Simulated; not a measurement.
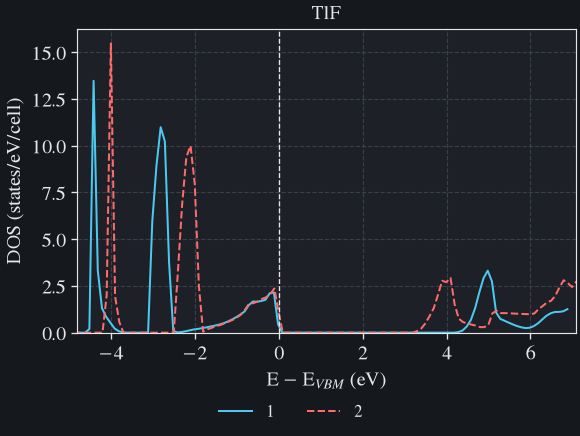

Total densities of states of TlF, space group F-43m, 2 atoms in the cell, by two methods on the same cell. Each is counted from its own valence-band top.

> Which curve is which? The methods: PBE, HSE06.

1 is HSE06; 2 is PBE. HSE06 gives a gap of 4.17 eV and PBE gives a gap of 3.19 eV.

Settings. HSE06: DFT HSE06, scalar-relativistic, plane waves, PAW, no spin polarisation, 6×6×6 k mesh, 420 eV cutoff, Gaussian smearing of 0.02 eV. PBE: DFT PBE, scalar-relativistic, plane waves, PAW, no spin polarisation, 6×6×6 k mesh, 420 eV cutoff.

The structure is an invented one, so it need not be a known or stable phase. Spin-orbit coupling is left out, which matters for Tl.

Wall times with 2 atoms in the input: PBE single point, 17 s; HSE06 single point, 6 min. They ran on one thread of Arm Neoverse V1. Each time covers all that its run computed. The hosts were shared, and the program was a development build.
